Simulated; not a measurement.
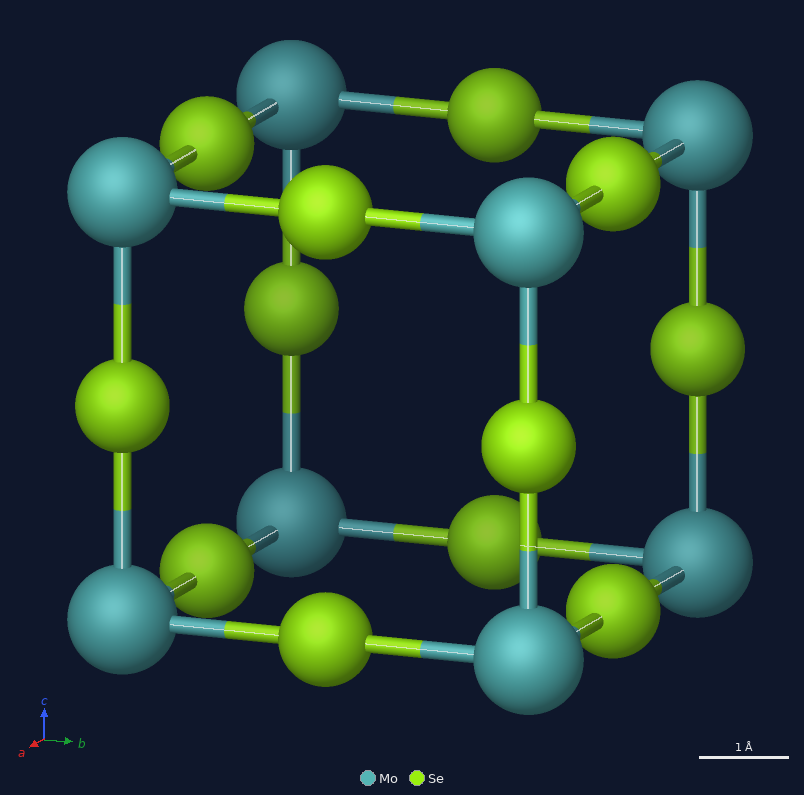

An orthographic ball-and-stick view of the structure, slightly off an axis. The edges of the conventional unit cell are marked. Cell: a = 4.95 Å, b = 4.95 Å, c = 4.95 Å, α = 90.00°, β = 90.00°, γ = 90.00°.

Starting structure: a random cell made by a generator, so it need not be a real form of the compound. Earlier steps of the study, as a rule a relaxation of our own, may have changed the cell and positions, so they can lie some per cent off the listed ones. An electronic-structure calculation with the program was run on it.

### Summary of the structure:

The formula is MoSe3. Space group Pm-3m (No. 221), lattice primitive cubic. The structure is of the kind named ReO₃ type. The cell has 4 atoms, namely 1 Mo, 3 Se. Mo bonds to six Se in an octahedral arrangement at about 2.5 Å. Around each Se lie two Mo in a linear arrangement at about 2.5 Å. The bonds build a three-dimensional framework.

Run with DFT PBE, scalar-relativistic, plane waves, PAW and these settings: wavefunction cutoff 420 eV, Brillouin-zone sampling on a 10×10×10 mesh, Gaussian smearing of 0.1 eV, no spin polarisation.

### Is it conducting or gapped at this level?

No gap: in this calculation bands cross the Fermi level.

### State the Bader charges by element.

Mo +1.22 e; Se -0.41 e.

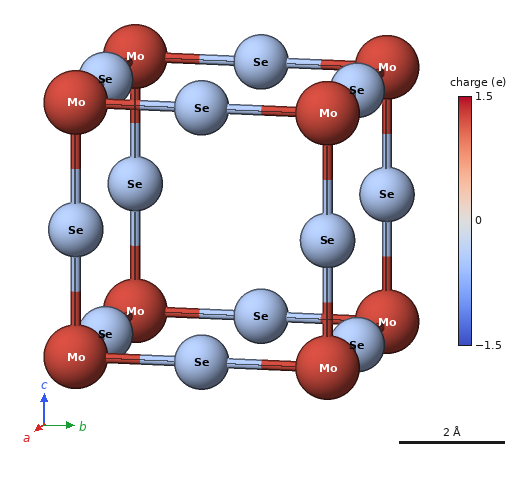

The atoms coloured by those charges. The run's cell of 4 atoms is drawn.

### Is this the optimised geometry for these settings?

Yes. All forces vanish to within 0.01 eV/Å. The pressure is 0.0 GPa, close to zero.

Timing: the PBE single point behind this (4 atoms in its input) needed 30 s of wall time on one thread of AMD EPYC 9R45 (Zen 5), with a peak memory of 0.62 GiB. Command: `dft run input.yaml --threads 1 --pin off --max-ram 2560MiB --backend cpu --events-out ev --progress --plain --runs-dir out`. The host was shared with other jobs. The program was a development build.
